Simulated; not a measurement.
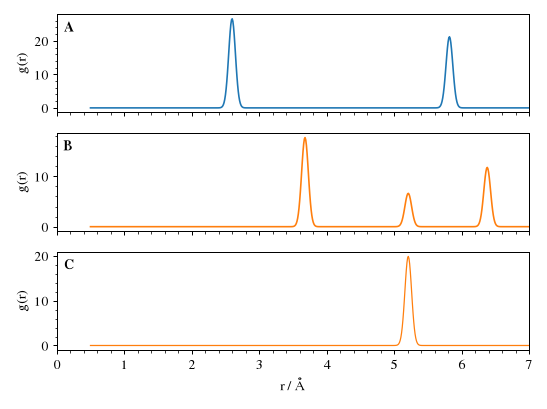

Element-resolved g(r), computed from the atomic positions of FeBr3, each distance broadened by a Gaussian of σ = 0.05 Å. It is based on the input geometry of an electronic-structure calculation (not necessarily at equilibrium); the starting structure was generated, so it need not be a known form of this composition.

Space group Pm-3m (No. 221). a = 5.210 Å, b = 5.210 Å, c = 5.210 Å, α = 90.00°, β = 90.00°, γ = 90.00°
| atom | site | symmetry | x | y | z |
| --- | --- | --- | --- | --- | --- |
| Fe | 1a | m-3m | 0.0000 | 0.0000 | 0.0000 |
| Br | 3d | 4/mm.m | 0.5000 | 0.0000 | 0.0000 |

Question: Which pair of elements belongs to which panel?

Answer: panel A is Fe–Br (first distance 2.60 Å); panel B is Br–Br (first distance 3.68 Å); panel C is Fe–Fe (first distance 5.21 Å).

Question: Give the first two coordination shells of each pair (distances closer than 0.12 Å counted as one shell; neighbours averaged over all atoms of the first element).

Answer:
```
 pair  first shell (Å)  neighbours in it  second shell (Å)  neighbours in the second
Fe–Br             2.60       6 Br per Fe              5.82                        24
Br–Br             3.68       8 Br per Br              5.21                         6
Fe–Fe             5.21       6 Fe per Fe  beyond the range                         –
```

Timing: the PBEsol single point behind this (4 atoms in its input) took 6.2 s (wall time) on 4 threads (processor not recorded). The program was a development build.
